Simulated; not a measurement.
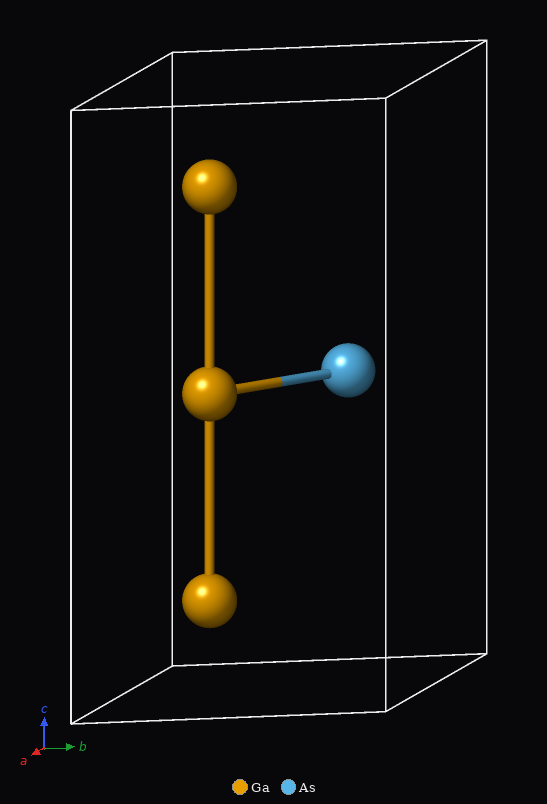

An orthographic ball-and-stick view of the structure, slightly off an axis. The box is the conventional unit cell; atoms on or close to its faces, edges and corners are drawn wherever they repeat. Cell: a = 4.14 Å, b = 4.14 Å, c = 8.05 Å, α = 90.00°, β = 90.00°, γ = 120.00°.

The model was built from a random cell made by a generator, so it need not be a real form of the compound. Earlier steps of the study may have refined or changed the cell and positions. An electronic-structure calculation with the program was run on it.

### Characterise what is shown.

Formula: Ga₃As. Its lattice is primitive hexagonal, its space group P-6m2 (No. 187). In the cell are 3 Ga, 1 As, which makes 1 formula unit. Each As atom has three Ga in a trigonal planar arrangement at about 2.4 Å around it. Ga takes two kinds of site: 2i with two Ga in a linear arrangement at about 2.6 to 2.7 Å; 1f with three As and two Ga in a distorted trigonal bipyramidal arrangement (about 2.4 Å to As, 2.7 Å to Ga). The bonds build a three-dimensional framework.

Setup: DFT PBE, scalar-relativistic, plane waves, PAW; an energy cutoff of 420 eV, Brillouin-zone sampling on a 12×12×6 mesh, Gaussian smearing of 0.1 eV, no spin polarisation.

### What is the band gap, if any?

No gap: in this calculation bands cross the Fermi level.

### How are the electrons shared out in a Bader analysis?

Ga +0.06 to +0.47 e; As -0.60 e.

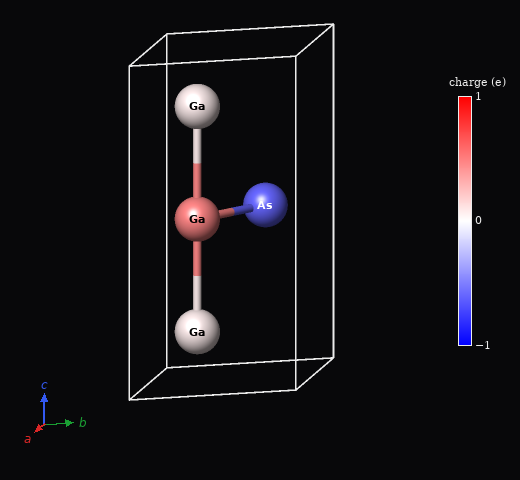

The atoms coloured by those charges. The run's cell of 4 atoms is drawn.

### Has the structure come to rest?

Yes. All forces vanish to within 0.01 eV/Å. The pressure is 0.0 GPa, close to zero.

Run time: the PBE single point behind this (4 atoms in its input) took 2.2 min of wall time on one thread of Intel Xeon Platinum 8259CL (Skylake/Cascade Lake), with a peak memory of 0.7 GiB. Command: `dft run input.yaml --threads 1 --pin off --max-ram 2560MiB --backend cpu --events-out ev --progress --plain --runs-dir out`. The host was shared, and the program was a development build.
